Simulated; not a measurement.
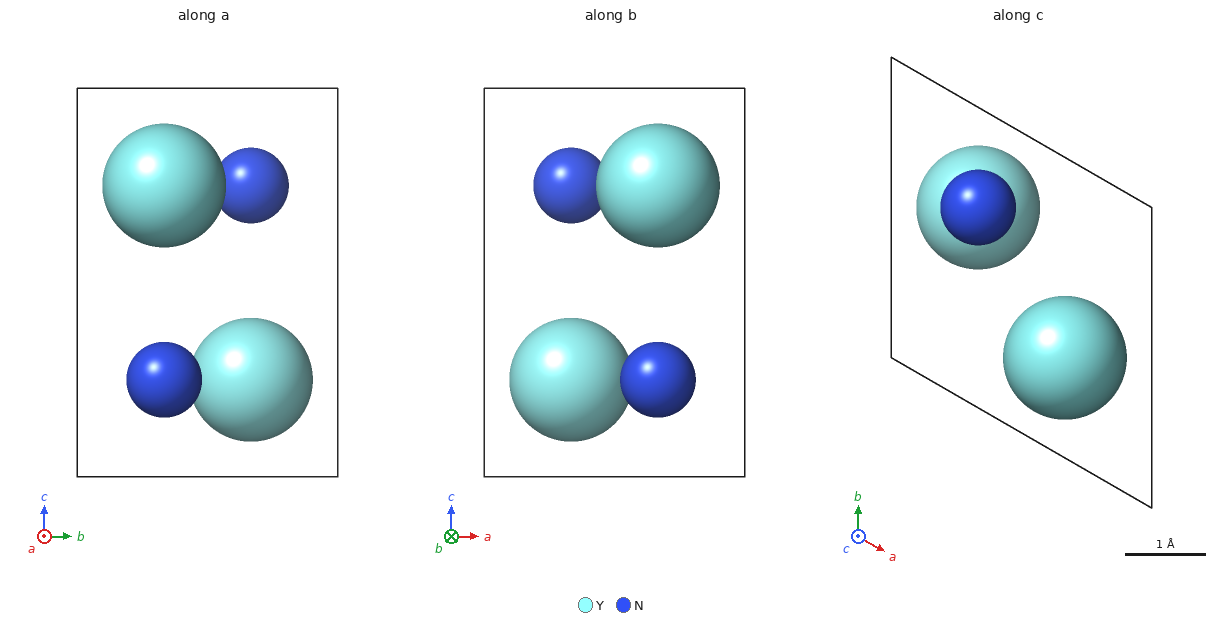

The crystal in a spheres-only representation, seen along the a axis, along the b axis and along the c axis. The outline marks the conventional unit cell.

Lattice parameters: a = 3.7942 Å, b = 3.7942 Å, c = 4.9043 Å, α = 90.000°, β = 90.000°, γ = 120.000°.

Put the structure into a CIF with its space group and independent sites.

```cif
data_structure
_symmetry_space_group_name_H-M 'P 63/m m c'
_symmetry_Int_Tables_number 194
_cell_length_a 3.7942
_cell_length_b 3.7942
_cell_length_c 4.9043
_cell_angle_alpha 90.000
_cell_angle_beta 90.000
_cell_angle_gamma 120.000
_cell_volume 61.14
loop_
_atom_site_label
_atom_site_type_symbol
_atom_site_symmetry_multiplicity
_atom_site_Wyckoff_symbol
_atom_site_fract_x
_atom_site_fract_y
_atom_site_fract_z
_atom_site_occupancy
Y1 Y 2 c 0.3333 0.6667 0.2500 1
N1 N 2 d 0.6667 0.3333 0.2500 1
```

The starting point was a structure type filled with these elements by a generator (whether the compound takes this form wasn't checked). The cell was then strained or its atoms displaced on purpose. A calculation with the program used it as input.

At this level of theory the cell isn't at rest (compressed, at 20 GPa), so its distances can differ from those at equilibrium, the more so the softer the solid.

Timing: the r2SCAN single point behind this (4 atoms in its input) needed 6.9 s of wall time on 4 threads (processor not recorded). Command: `dft run input.yaml --threads 4 --pin off --max-ram 3686MiB --backend cpu --events-out ev --progress --plain --runs-dir out`. The program was a development build.
